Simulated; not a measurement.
System: SrTl, space group Pm-3m (No. 221) (cell built by us, not taken from a database).

Input of the run:
```
crystal:
  lattice:
    - [4.0200779933, 0.0, 0.0]
    - [0.0, 4.0200779933, 0.0]
    - [0.0, 0.0, 4.0200779933]
  atoms:
    - { symbol: Sr, position: [0.0, 0.0, 0.0] }
    - { symbol: Tl, position: [0.5, 0.5, 0.5] }
basis:
  ecutwfc: 420
  ecutrho_ratio: 4
kpoints:
  mp_grid: { grid: [8, 8, 8] }
hamiltonian:
  xc: pbesol
scf:
  occupations: { method: gaussian, width: 0.15 }
output: {}
phonons:
  method: fd
  supercell: [2, 2, 2]
  qpath:
    path:
      - [[0.0, 0.0, 0.0], [0.0, 0.5, 0.0], [0.5, 0.5, 0.0], [0.0, 0.0, 0.0], [0.5, 0.5, 0.5], [0.0, 0.5, 0.0]]
      - [[0.5, 0.5, 0.5], [0.5, 0.5, 0.0]]
    npoints: 6
  temperatures: { t_min: 0, t_max: 1000, t_step: 100 }
```

Run as:
```bash
dft run input.yaml --threads 4 --pin off --max-ram 8192MiB --backend cpu --events-out ev --progress --plain --runs-dir out
```

Calculation: plane-wave density functional theory, PAW datasets, Gaussian smearing 0.15 eV: harmonic lattice thermodynamics at fixed volume from displacements in the supercell given; kB is Boltzmann's constant. Level: PBEsol, no spin polarisation.

PAW set soft_2; wave cutoff 420 eV; symmetry use detected; k mesh of unit cell 8×8×8; supercell (2, 2, 2).

Predict the phonon free energy and phonon entropy against temperature. The temperature takes the values 100, 200, 300, 400, 500, 600, 700, 800, 900, 1000 K.

The phonon free energy falls from −5 meV/atom at temperature 100 K to −659 meV/atom at 1000 K. The phonon entropy rises from 3.879 kB/atom at temperature 100 K to 10.651 kB/atom at 1000 K. The zero point phonon energy is 12.2 meV/atom.

| temperature (K) | phonon free energy (meV/atom) | phonon entropy (kB/atom) |
| --- | --- | --- |
| 100 | −5 | 3.879 |
| 200 | −48 | 5.857 |
| 300 | −104 | 7.053 |
| 400 | −169 | 7.909 |
| 500 | −240 | 8.576 |
| 600 | −316 | 9.121 |
| 700 | −397 | 9.582 |
| 800 | −481 | 9.982 |
| 900 | −569 | 10.335 |
| 1000 | −659 | 10.651 |

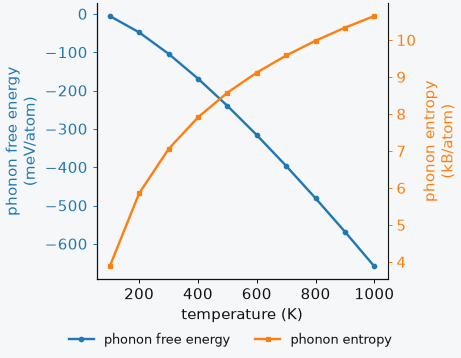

Keep in mind: a metal or a gap under 0.1 eV, low and unstable modes depend on mesh and smearing.

The PBEsol phonon run behind this needed 43 s of wall time on 4 threads of Arm Neoverse V1, with a peak memory of 1.7 GiB. The host was shared, so the time is rough. The program was a development build.
